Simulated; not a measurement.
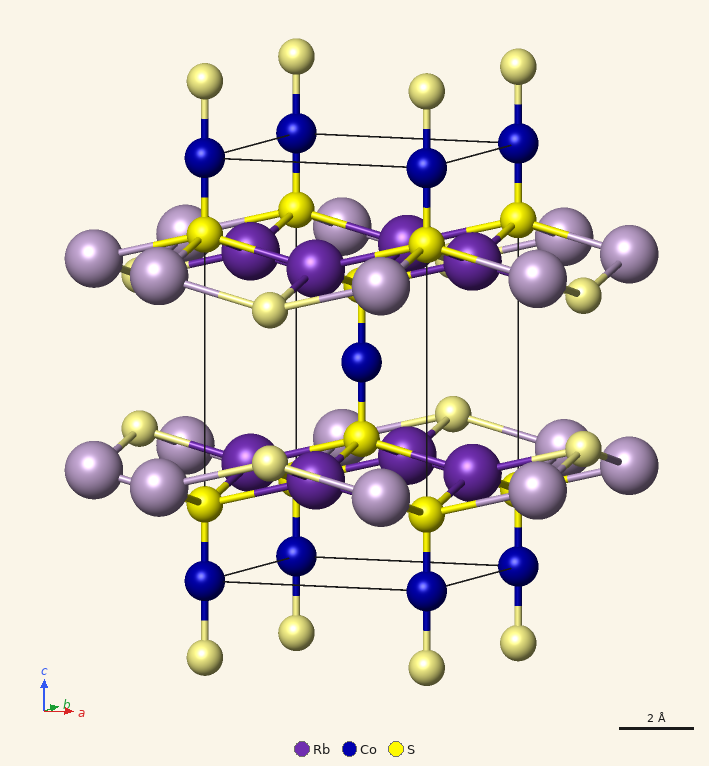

Ball-and-stick drawing of the structure, looking slightly off an axis. The conventional unit cell is outlined; an atom on or near a face, edge or corner is repeated at each equivalent position. Atoms just outside the outline that bond to atoms inside are added, in fainter colours.

Rb2CoS2, space group I4/mmm (No. 139), a = 6.50 Å, b = 6.50 Å, c = 11.53 Å, α = 90.00°, β = 90.00°, γ = 90.00°.

Computed with DFT PBE, scalar-relativistic, plane waves, PAW. Settings: E_cut = 420 eV, k-points about 0.23 Å⁻¹ apart, Gaussian smearing of 0.02 eV, collinear spins. The state is ferromagnetic, in a cell of 5 atoms.

Predict the gap.

A semiconductor at this level, with a gap of 0.69 eV on the k-mesh (the true edges may lie between mesh points, so the gap can be somewhat smaller).

It goes back to a textbook structure type filled with these elements (whether it is the usual form wasn't checked). What is shown is the relaxed result from the program, DFT PBE, scalar-relativistic, plane waves, PAW.

Time and hardware: the PBE cell relaxation behind this (5 atoms in its input) needed 59 s (wall time) on one thread of Arm Neoverse V2, with a peak memory of 0.72 GiB. The host was shared, and the program was a development build.
